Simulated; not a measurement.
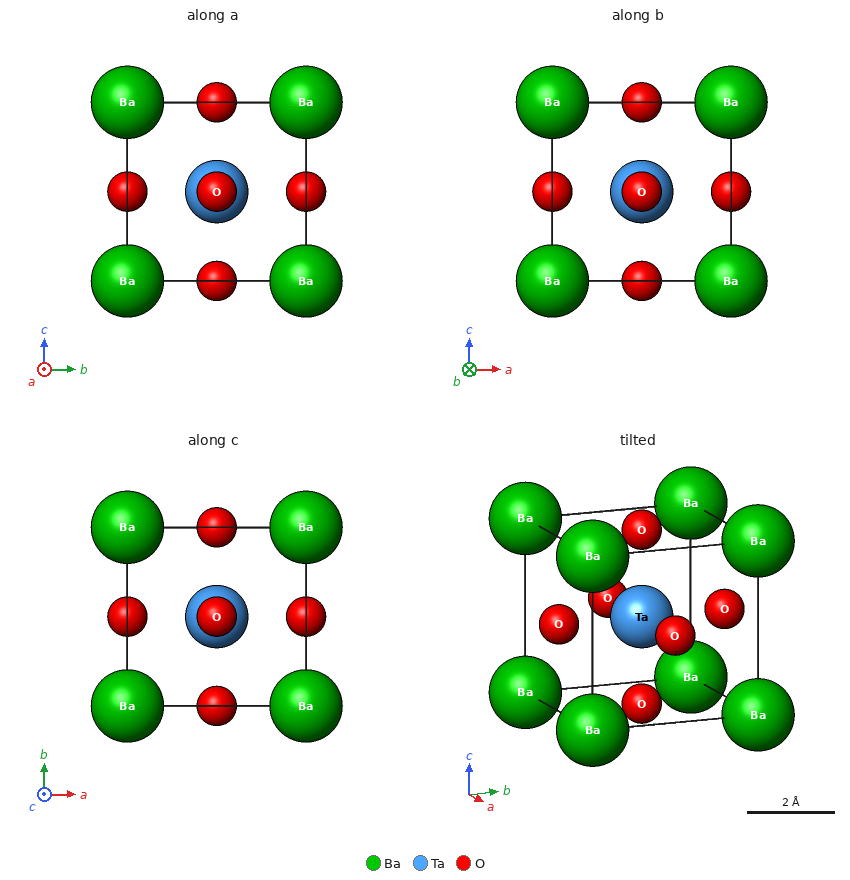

A spheres-only rendering, viewed along the a axis, along the b axis, along the c axis and slightly off an axis. The edges of the conventional unit cell are marked.

Lattice parameters: a = 4.1175 Å, b = 4.1175 Å, c = 4.1175 Å, α = 90.000°, β = 90.000°, γ = 90.000°.

**Give the structure in the form of a CIF with its space group and independent sites.**

```cif
data_structure
_symmetry_space_group_name_H-M 'P m -3 m'
_symmetry_Int_Tables_number 221
_cell_length_a 4.1175
_cell_length_b 4.1175
_cell_length_c 4.1175
_cell_angle_alpha 90.000
_cell_angle_beta 90.000
_cell_angle_gamma 90.000
_cell_volume 69.81
loop_
_atom_site_label
_atom_site_type_symbol
_atom_site_symmetry_multiplicity
_atom_site_Wyckoff_symbol
_atom_site_fract_x
_atom_site_fract_y
_atom_site_fract_z
_atom_site_occupancy
Ba1 Ba 1 a 0.0000 0.0000 0.0000 1
Ta1 Ta 1 b 0.5000 0.5000 0.5000 1
O1 O 3 c 0.5000 0.0000 0.5000 1
```

It goes back to a random cell made by a generator, so it need not be a real form of the compound. The final geometry of a relaxation with DFT PBE, scalar-relativistic, plane waves, PAW is shown.

Timing: the PBE cell relaxation behind this (5 atoms in its input) took 14 s on one thread of Intel Xeon 6975P-C (Granite Rapids), with a peak memory of 0.48 GiB. Command: `dft run input.yaml --threads 1 --pin off --max-ram 2560MiB --backend cpu --events-out ev --progress --plain --runs-dir out`. The host was shared, and the program was a development build.
